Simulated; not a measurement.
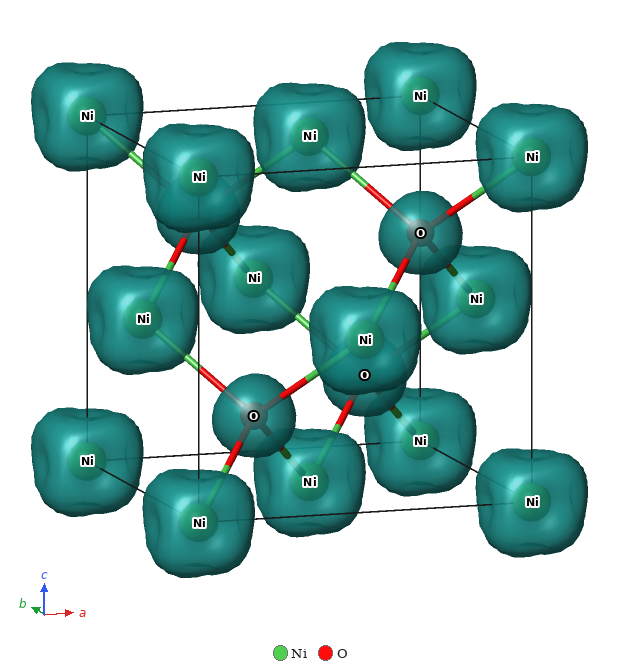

The picture shows: NiO. Isosurface of the spin density (up minus down) at +0.2 e/Å³ (teal), seen slightly off an axis. Sticks mark near contacts.

Space group F-43m; a generated structure, not necessarily the stable one; spin-polarised.

Theory: Kohn-Sham DFT of a periodic cell, HSEsol, built-in PAW.

The density is the valence pseudo-density of a PAW calculation; it isn't the true density close to the nuclei.

**Which atoms carry the moments, and with what signs?**

The largest spin moments sit on Ni: +1.7 μB (×4) in one cell of 8 atoms, with smaller moments on other sites: O (up to +0.35 μB): parallel main moments (a ferromagnetic arrangement) in this solution. The cell of the calculation (2 atoms) carries 2.0 μB of net spin moment.

A run of the HSEsol cell relaxation behind this (2 atoms in its input) took 99 s (wall time) on 2 threads of Arm Neoverse V1, with a peak memory of 0.63 GiB. The host was shared, and the program was a development build.
